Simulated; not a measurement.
HCl: several calculations on one system

### Relaxation

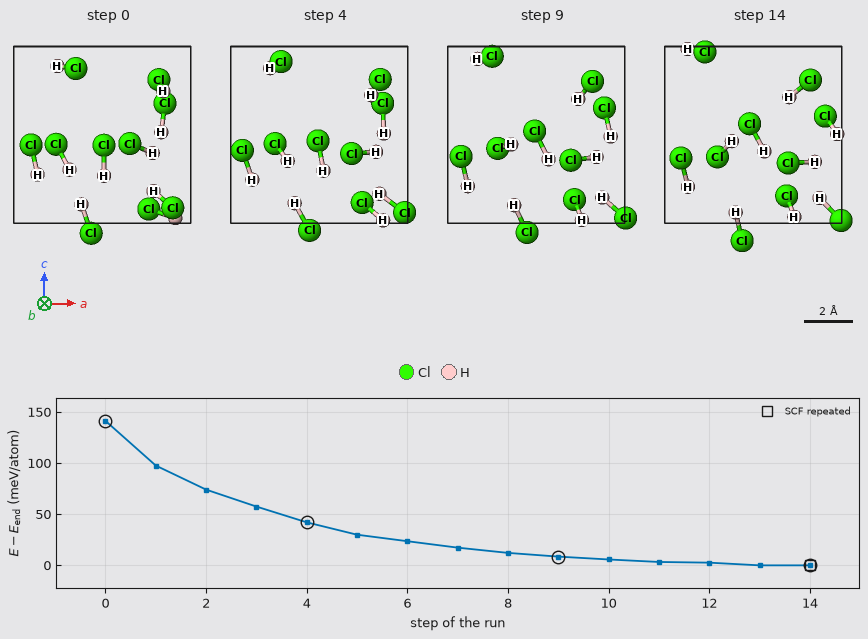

Frames of a relaxation of an amorphous cell of composition HCl, marked on the history of the run. A ball-and-stick model of the cell of the calculation, seen along the b axis.

The cell holds 10 HCl. The run prepares the start of a later molecular dynamics calculation, from a guessed geometry.

The calculation used DFT PBE, scalar-relativistic, plane waves, PAW. Settings: plane-wave cutoff 420 eV; k-point mesh 1 × 1 × 1; occupations fermi dirac; smearing width 0.05 eV; no spin polarisation; atoms relaxed in a fixed cell; force threshold 0.3 eV/Å; at most 15 steps.

Question: What happens along the run?

Answer: An H atom moves most: 1.42 Å along [−3 −1 0]. Largest moves by element: H 1.42 Å, Cl 1.23 Å. The cell doesn't change. Among the contacts that change: Cl–Cl 2.771 → 3.628 Å, Cl–Cl 2.779 → 3.352 Å, Cl–H 1.280 → 1.329 Å, Cl–H 1.280 → 1.301 Å. Over 13 accepted moves (14 points after the start) the energy falls by 141 meV per atom. The largest force component goes from 1.3 to 0.075 eV/Å. 1 step only repeated the SCF at the same geometry. The forces were under the threshold at step 11 (counted from 0), but the run went on from there. The run took 54 s on 1 thread of Arm Neoverse N1 (shared host), peak memory 0.39 GiB. From step 0 to 4: a Cl atom moves most (0.68 Å), energy −99.3 meV per atom. From step 4 to 9: an H atom moves most (0.82 Å), energy −33.5 meV per atom. From step 9 to 14: an H atom moves most (0.70 Å), energy −8.5 meV per atom.

Limits of the set-up: the program's low-accuracy preset was used; the periodic images lie only 7.4 Å apart, so the values are limited by the cell's size.

### Dynamics

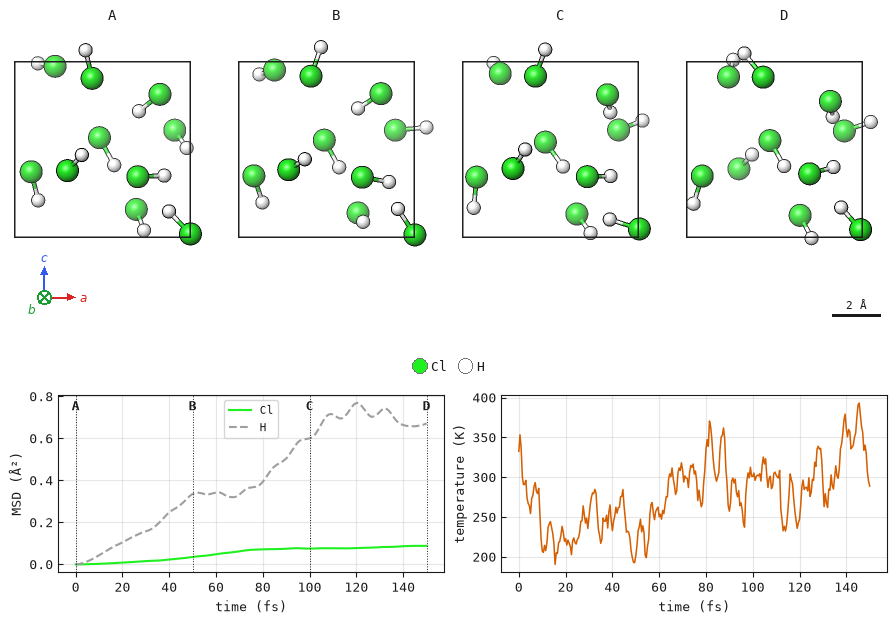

A Born-Oppenheimer molecular dynamics run of a periodic cell with 10 HCl at 1.484 g/cm³, 150 fs long. Frames (A at 0 fs, B at 50 fs, C at 100 fs, D at 150 fs) and the history of the run. Style: ball-and-stick. Shown: the simulation cell, along the b axis. Atoms that leave the cell re-enter on the other side.

All numbers below come from an electronic-structure code, DFT PBE, scalar-relativistic, plane waves, PAW. Set-up: plane-wave cutoff 420 eV; k-point mesh 1 × 1 × 1; Fermi-Dirac smearing 0.05 eV; low-accuracy preset; Langevin thermostat (NVT); set temperature 350 K; time step 0.5 fs; friction 0.02 per fs.

The input:
```yaml
accuracy: low
crystal:
  lattice:
    - [7.41686, 0.0, 0.0]
    - [0.0, 7.41686, 0.0]
    - [0.0, 0.0, 7.41686]
  atoms:
    - { symbol: Cl, position: [0.29736308, 0.098673, 0.3752505] }
    - { symbol: H, position: [0.37898369, -0.02934967, 0.46441628] }
    - { symbol: Cl, position: [0.0905057, 0.54358387, 0.36877352] }
    - { symbol: H, position: [0.13023767, 0.60721746, 0.20607543] }
    - { symbol: Cl, position: [0.69783968, 0.29782534, 0.34052858] }
    - { symbol: H, position: [0.84847999, 0.39062998, 0.34694666] }
    - { symbol: Cl, position: [0.43723017, 0.24649981, -0.09920337] }
    - { symbol: H, position: [0.4004379, 0.18550285, 0.06060385] }
    - { symbol: Cl, position: [0.68925105, 0.78790837, 0.15439938] }
    - { symbol: H, position: [0.73274175, 0.66268509, 0.0350379] }
    - { symbol: Cl, position: [0.82377817, 0.50459192, 0.80973869] }
    - { symbol: H, position: [0.70405439, 0.5926834, 0.71349184] }
    - { symbol: Cl, position: [0.2266415, 0.7278007, 0.96938505] }
    - { symbol: H, position: [0.12863699, 0.87460685, 0.98616447] }
    - { symbol: Cl, position: [0.47936299, 0.69968415, 0.5627178] }
    - { symbol: H, position: [0.56318421, 0.6919272, 0.40630407] }
    - { symbol: Cl, position: [0.99734946, 0.14120995, 0.01485208] }
    - { symbol: H, position: [0.87538342, 0.14443383, 0.14267727] }
    - { symbol: Cl, position: [0.90794717, 0.94144397, 0.60562043] }
    - { symbol: H, position: [0.97572053, 0.81518875, 0.50433551] }
basis:
  ecutwfc: 420.0
kpoints:
  mp_grid: { grid: [1, 1, 1] }
hamiltonian:
  xc: pbe
scf:
  occupations: { method: fermi_dirac, width: 0.05 }
  lower_state_search: "off"
md:
  timestep: 0.5
  n_steps: 300
  ensemble: nvt_langevin
  temperature: 350.0
  initial_velocities: maxwell_boltzmann
  seed: 892925
  friction: 0.02
```

Command:
```bash
dft run input.yaml --threads 1 --pin off --max-ram 3072MiB --backend cpu --events-out ev --progress --plain --runs-dir out
```

**Describe the run.**

Root-mean-square distances from the starting positions over the second half, with the common drift of all atoms taken out: H 0.79 Å, Cl 0.28 Å. The heavy atoms stay within a fraction of a molecule's size of their starting places, while the hydrogen atoms travel further, as molecules turn; so short a run doesn't tell a liquid from a solid. The mean temperature in the second half is 304 K (standard deviation 35 K). The potential energy in the second half lies on average 28.9 meV per atom above the first frame.

Limits of the set-up: the program's low-accuracy preset was used; the periodic images lie only 7.4 Å apart, so the values are limited by the cell's size.

### Dynamics

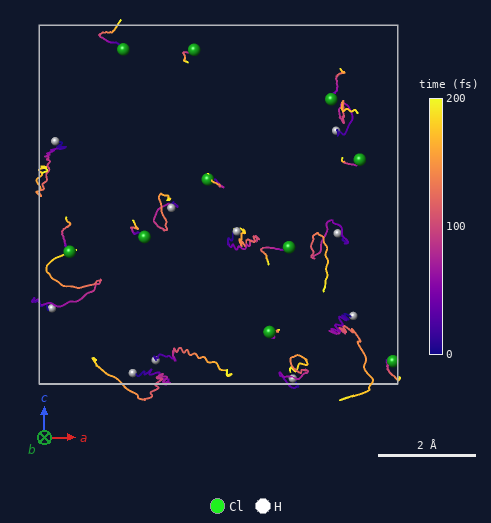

A Born-Oppenheimer molecular dynamics run of a periodic cell with 10 HCl at 1.484 g/cm³, 200 fs long. It starts from the last geometry of an earlier run, with fresh velocities. Lines trace each atom's path, coloured by time; spheres stand at the starting positions. Seen along the b axis in the simulation cell.

Computed with DFT PBE, scalar-relativistic, plane waves, PAW. Set-up: plane-wave cutoff 420 eV; k-point mesh 1 × 1 × 1; Fermi-Dirac smearing 0.05 eV; low-accuracy preset; Langevin thermostat (NVT); set temperature 350 K; time step 0.5 fs; friction 0.005 per fs.

Input
```yaml
accuracy: low
crystal:
  lattice:
    - [7.41686, 0.0, 0.0]
    - [0.0, 7.41686, 0.0]
    - [0.0, 0.0, 7.41686]
  atoms:
    - { symbol: Cl, position: [0.2938337, 0.07352755, 0.41002336] }
    - { symbol: H, position: [0.36870946, -0.07046305, 0.49107398] }
    - { symbol: Cl, position: [0.08499132, 0.52140529, 0.36883425] }
    - { symbol: H, position: [0.03582945, 0.57617299, 0.2112346] }
    - { symbol: Cl, position: [0.69676949, 0.27418881, 0.38151738] }
    - { symbol: H, position: [0.83233782, 0.37875261, 0.41999671] }
    - { symbol: Cl, position: [0.43216157, 0.25936231, -0.06821337] }
    - { symbol: H, position: [0.32497658, 0.30829465, 0.06658825] }
    - { symbol: Cl, position: [0.64239977, 0.77185931, 0.14493433] }
    - { symbol: H, position: [0.70748875, 0.66657889, 0.01524838] }
    - { symbol: Cl, position: [0.81459607, 0.54518616, 0.79403699] }
    - { symbol: H, position: [0.82815798, 0.71276301, 0.70612413] }
    - { symbol: Cl, position: [0.23488124, 0.72713284, 0.93304124] }
    - { symbol: H, position: [0.26128821, 0.88015902, 1.03055928] }
    - { symbol: Cl, position: [0.4702717, 0.69305225, 0.57051361] }
    - { symbol: H, position: [0.55133424, 0.62459266, 0.42548031] }
    - { symbol: Cl, position: [0.98686093, 0.15375069, 0.06355544] }
    - { symbol: H, position: [0.87601299, 0.14489987, 0.18975536] }
    - { symbol: Cl, position: [0.89410682, 0.93501747, 0.62566325] }
    - { symbol: H, position: [1.04492829, 0.88304813, 0.67684199] }
basis:
  ecutwfc: 420.0
kpoints:
  mp_grid: { grid: [1, 1, 1] }
hamiltonian:
  xc: pbe
scf:
  occupations: { method: fermi_dirac, width: 0.05 }
  lower_state_search: "off"
md:
  timestep: 0.5
  n_steps: 400
  ensemble: nvt_langevin
  temperature: 350.0
  initial_velocities: maxwell_boltzmann
  seed: 229722
  friction: 0.005
```

Launched with:
```bash
dft run input.yaml --threads 1 --pin off --max-ram 3072MiB --backend cpu --events-out ev --progress --plain --runs-dir out
```

What do the traces tell about the motion?

In the second half of the run the atoms are, in the root-mean-square, this far from where they began (common drift taken out): H 0.89 Å, Cl 0.45 Å. The heavy atoms stay within a fraction of a molecule's size of their starting places, while the hydrogen atoms travel further, as molecules turn; so short a run doesn't tell a liquid from a solid. The mean temperature in the second half is 307 K (standard deviation 48 K). The potential energy still changes at the end, so equilibrium isn't shown. The potential energy in the second half lies on average 3.0 meV per atom above the first frame.

Limits of the set-up: the program's low-accuracy preset was used; the periodic images lie only 7.4 Å apart, so the values are limited by the cell's size.

The run took 17 min on 1 thread of Arm Neoverse N1 (shared host), peak memory 0.43 GiB.
